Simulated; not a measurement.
Cell and atoms:

```yaml
crystal:
  lattice:
    - [3.79363, 0.00000, 0.00000]
    - [0.00000, 3.79363, 0.00000]
    - [0.00000, 0.00000, 5.20405]
  atoms:
    - { symbol: Co, position: [0.00000, 0.00000, 0.00000] }
    - { symbol: Si, position: [0.00000, 0.50000, 0.25000] }
    - { symbol: Si, position: [0.50000, 0.00000, 0.25000] }
    - { symbol: Co, position: [0.50000, 0.50000, 0.50000] }
    - { symbol: Si, position: [0.50000, 0.00000, 0.75000] }
    - { symbol: Si, position: [0.00000, 0.50000, 0.75000] }
```

Before looking at a picture, describe the arrangement of atoms.

The compound is CoSi₂. It is body-centred tetragonal, space group I4/mmm (No. 139). The cell comprises 2 formula units: 2 Co, 4 Si. The polyhedra are CoSi8 cubes; they share edges. Each Co has eight Si in a cubic arrangement at 2.30 Å. Si bonds to four Co in a tetrahedral arrangement at 2.30 Å. The bonds build a three-dimensional framework.

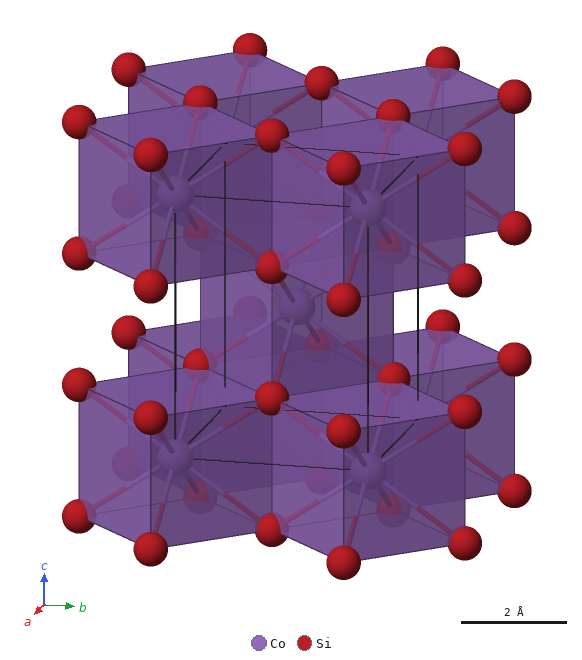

An orthographic polyhedral view of the structure, slightly off an axis. The outline marks the conventional unit cell. A few atoms beyond the faces are included. Colours: cobalt purple, silicon red.

The cell started as a structure as deposited in the Crystallography Open Database. The cell was then strained or its atoms displaced on purpose. The atoms were relaxed in a fixed cell with DFT, PBE, plane-wave PAW, scalar-relativistic, frozen cores.

At this level of theory the cell isn't at rest (compressed, at 5 GPa), so its distances can differ from those at equilibrium, the more so the softer the solid.

Time and hardware: the run behind this (3 atoms in its input) took 1.8 min of wall time on one thread of Intel Xeon at 2.5 GHz (Skylake/Cascade Lake), with a peak memory of 0.67 GiB. The command was `dft run input.yaml --threads 1 --pin off --max-ram 3072MiB --backend cpu --events-out ev --progress --plain --runs-dir out`. The host was shared, so the time is rough. The program was a development build.
